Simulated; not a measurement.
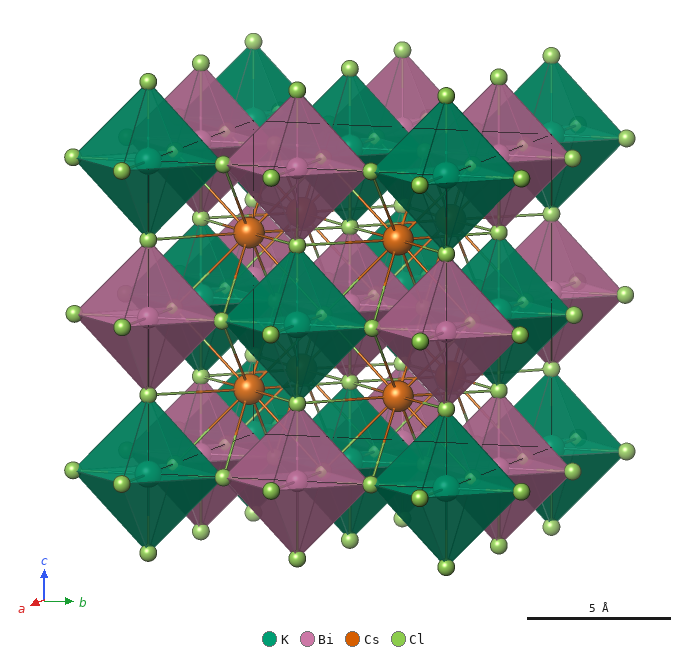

View slightly off an axis, drawn as a polyhedral model. The wireframe shows the conventional unit cell. Some neighbours outside the box are added. Cell: a = 11.12 Å, b = 11.12 Å, c = 11.12 Å, α = 90.00°, β = 90.00°, γ = 90.00°.

Origin: a generated cell, made by putting these elements into a known structure type (the compound may or may not exist in this form); unrelaxed. It was the input of a calculation with the program.

Describe the arrangement of the atoms.

This is Cs2KBiCl6. It belongs to space group Fm-3m (No. 225) and has a face-centred cubic lattice. The arrangement is known as double perovskite (elpasolite, K₂NaAlF₆ type). There are 40 atoms in the cell: 8 Cs, 4 K, 4 Bi, 24 Cl. The polyhedra are BiCl6 octahedra and KCl6 octahedra; they share corners. K is coordinated by six Cl in an octahedral arrangement at about 2.8 Å. The coordination shell of Bi holds six Cl in an octahedral arrangement at about 2.8 Å. Cs bonds to twelve Cl in a cuboctahedral arrangement at about 3.9 Å. The neighbours of Cl are four Cs, one K and one Bi in a distorted octahedral arrangement (about 3.9 Å to Cs, 2.8 Å to K, 2.8 Å to Bi).

Level of theory and settings: unnamed code, DFT, PAW plane waves, PBE, a kinetic-energy cutoff of 420 eV, k-points about 0.24 Å⁻¹ apart, Gaussian smearing of 0.013 eV, no spin polarisation.

Classify it as metallic or gapped, with the value.

An insulator at this level, with a gap of 3.89 eV on the k-mesh.

What charge does Bader's analysis assign to each element?

Cs +0.89 e; K +0.80 e; Bi +1.66 e; Cl -0.71 e.

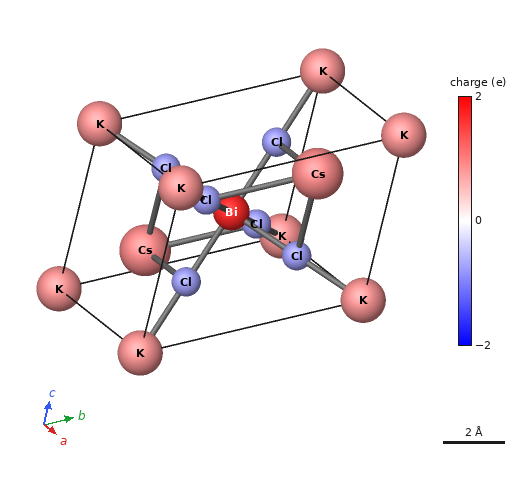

The atoms coloured by those charges. The run's cell of 10 atoms is drawn, so axes and origin can differ from the first picture.

Is the structure relaxed at this level of theory?

No. The largest force is 0.76 eV/Å, on Cl. The pressure is 1.2 GPa, so the cell would expand.

Run time: the run behind this (10 atoms in its input) took 83 s of wall time on one thread (processor not recorded). The program was a development build.
